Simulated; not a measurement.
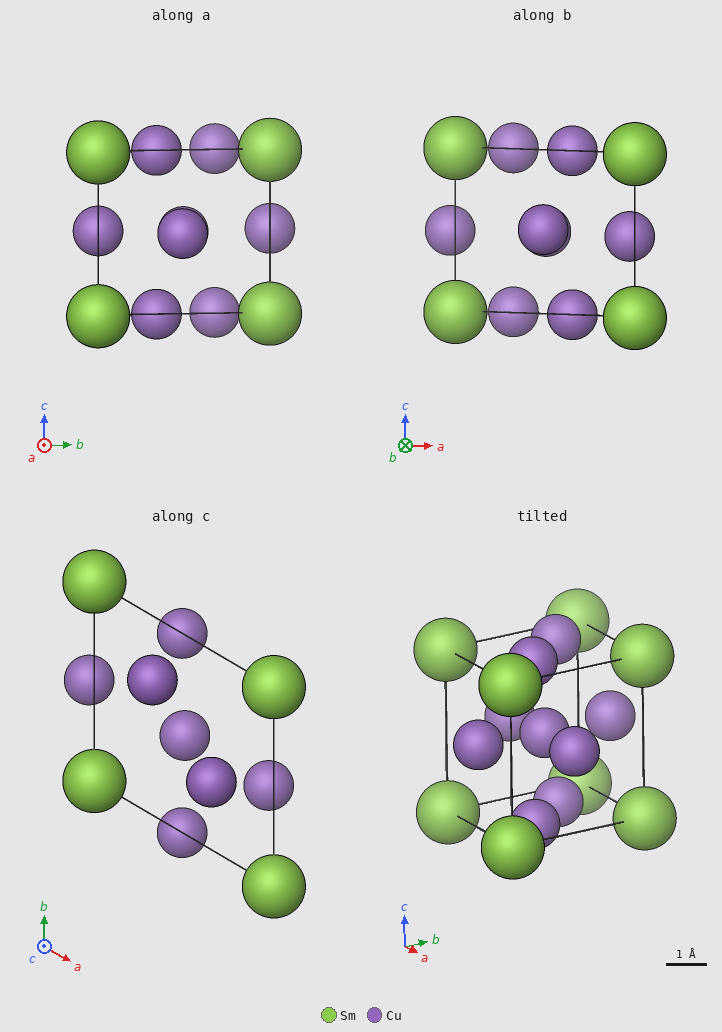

View along the a axis, along the b axis, along the c axis and slightly off an axis, drawn as a spheres-only model. One unit cell is outlined, and atoms on its boundary appear in each equivalent place.

Lattice parameters: a = 5.213 Å, b = 4.988 Å, c = 4.102 Å, α = 87.85°, β = 92.77°, γ = 120.48°. Put a along x and b in the xy plane.

Question: Put the structure into a POSCAR file, with free fractional coordinates to two decimals.

Answer:
```
Sm Cu
1.0
     5.213    0.000    0.000
    -2.530    4.299    0.000
    -0.198    0.062    4.096
Sm Cu
1 5
Direct
  0.00 0.00 0.99
  0.65 0.34 0.00
  0.50 0.49 0.50
  0.97 0.49 0.49
  0.32 0.68 0.00
  0.49 0.00 0.51
```

Provenance: a known structure type with the cell strained and the atoms shaken on purpose; not relaxed. It went into a calculation with the program.

Cost: the run behind this (6 atoms in its input) took 7.8 min of wall time on one thread (processor not recorded). The program was a development build.
